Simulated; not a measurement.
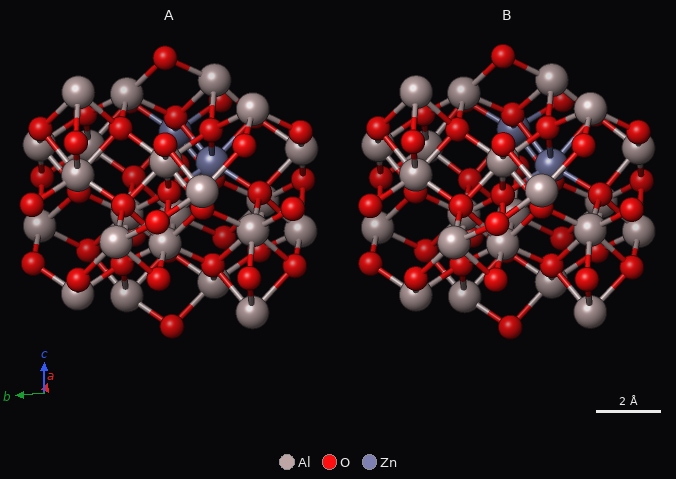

Two geometries of a defect cell of composition Al46O72Zn2, drawn at one scale. One is the start of a relaxation, the other its converged end. Style: ball-and-stick. Shown: the atoms within 5.0 Å of the atom that moves most (axes of the cell of the calculation (origin shifted)), from a free direction.

Method: DFT, PBEsol, PAW, plane waves. Set-up: plane-wave cutoff 420 eV; k-point mesh 1 × 1 × 1; mesh shifted by (0.25, 0.25, 0.25); no spin polarisation; atoms relaxed in a fixed cell; force threshold 0.03 eV/Å; at most 80 steps.

**Which one is relaxed?**

Structure B is the relaxed one. An O atom moves most: 0.18 Å along [0 3 −1]. By element the largest moves are O 0.18 Å, Zn 0.10 Å, Al 0.08 Å. The cell doesn't change. Some distances before and after: O–Zn 1.927 → 2.129 Å, O–Zn 1.951 → 2.129 Å, O–Zn 1.774 → 1.945 Å, O–Zn 1.917 → 2.072 Å. Bond angles that change, for instance: O–Zn–O 167.3° → 158.7°, O–Al–O 84.8° → 93.1°, O–Zn–O 164.7° → 157.5°. The energy falls by 2.495 eV per cell of the calculation in 5 geometry steps. Largest force component: 3.3 eV/Å at the start, 0.027 eV/Å at the end. Cost: 6.1 s on 1 × NVIDIA GB200 with 8 threads of Arm Neoverse-V2, peak memory 1.9 GiB.
